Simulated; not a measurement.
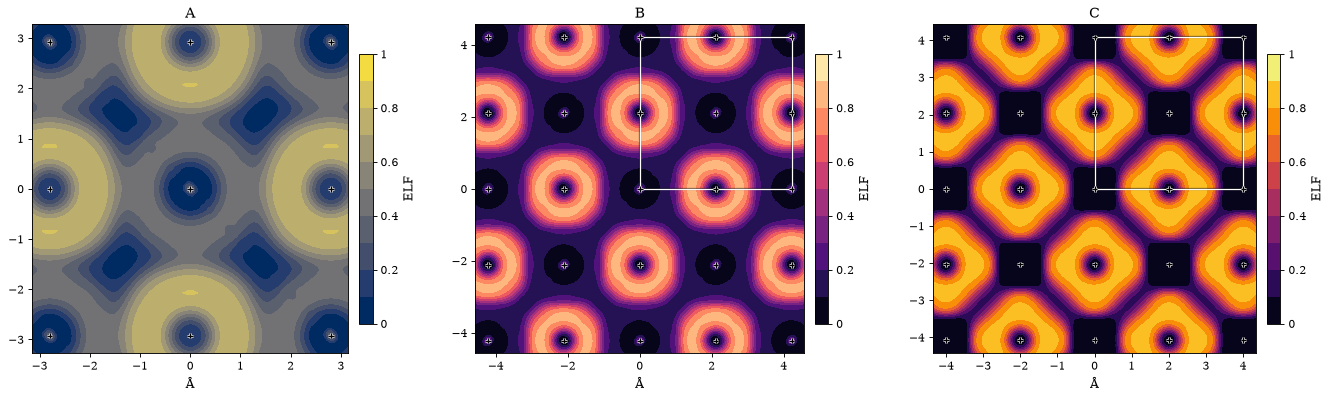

The electron localisation function of 3 systems, each on a plane through atoms (crosses mark nuclei in the plane).

Computed with DFT, r2SCAN, plane waves, PAW.

System 1: AlN, the (110) plane of the conventional cell. Space group I4/mmm; started from the rocksalt prototype, which need not be the ambient phase; changed on purpose from its base cell (epitaxial xy strain +1.0%); computed pressure about −3 GPa in this cell.

```xyz
4
Lattice="2.0391 -2.0391 0.0000 2.0391 2.0391 0.0000 0.0000 0.0000 4.0076" Properties=species:S:1:pos:R:3 pbc="T T T"
Al    0.0000    0.0000    0.0000
Al    2.0391    0.0000    2.0038
N     2.0391    0.0000    0.0000
N     0.0000    0.0000    2.0038
```

System 2: GeSe, the (110) plane of the conventional cell. Space group I4/mmm; started from the rocksalt prototype, which need not be the ambient phase; changed on purpose from its base cell (epitaxial xy strain +4.0%); computed pressure about −4 GPa in this cell.

```cif
data_structure
_symmetry_space_group_name_H-M 'P 1'
_symmetry_Int_Tables_number 1
_cell_length_a 4.1342
_cell_length_b 4.1342
_cell_length_c 5.6000
_cell_angle_alpha 90.000
_cell_angle_beta 90.000
_cell_angle_gamma 90.000
_cell_volume 95.71
loop_
_atom_site_label
_atom_site_type_symbol
_atom_site_fract_x
_atom_site_fract_y
_atom_site_fract_z
_atom_site_occupancy
Ge1 Ge 0.00000 0.00000 0.00000 1
Ge2 Ge 0.50000 0.50000 0.50000 1
Se1 Se 0.50000 0.50000 0.00000 1
Se2 Se 0.00000 0.00000 0.50000 1
```

System 3: GaN, the (100) plane of the conventional cell. Space group Fm-3m; started from the rocksalt prototype, which need not be the ambient phase.

```
Ga N
1.0
     4.21703    0.00000    0.00000
     0.00000    4.21703    0.00000
     0.00000    0.00000    4.21703
Ga N
4 4
Direct
  0.00000 0.00000 0.00000
  0.50000 0.50000 0.00000
  0.50000 0.00000 0.50000
  0.00000 0.50000 0.50000
  0.50000 0.00000 0.00000
  0.00000 0.50000 0.00000
  0.00000 0.00000 0.50000
  0.50000 0.50000 0.50000
```

Match each panel to its system.

Panel A is system 2, GeSe: the plane holds Ge and Se. Ge–Se (2.80 Å): the ELF is about 0.50 at the midpoint. Panel B is system 3, GaN: the plane holds Ga and N. Ga–N (2.11 Å): the ELF peaks at about 0.85 in the valence shell of N, 0.7 Å from its nucleus, and is about 0.40 at the midpoint. Panel C is system 1, AlN: the plane holds Al and N. Al–N (2.00 Å): the ELF peaks at about 0.85 in the valence shell of N, 0.8 Å from its nucleus, and is about 0.80 at the midpoint.

Timing: 3 timed runs behind this (r2SCAN single point; inputs of 2 atoms) needed 1.2 to 3.2 s of wall time each, on 2 threads of AMD EPYC 7R13 (Zen 3). Launch command of the longest: `dft run input.yaml --threads 2 --pin off --max-ram 29491MiB --backend cpu --events-out ev --progress --plain --runs-dir out`. The hosts were shared, so the times are rough. The program was a development build.
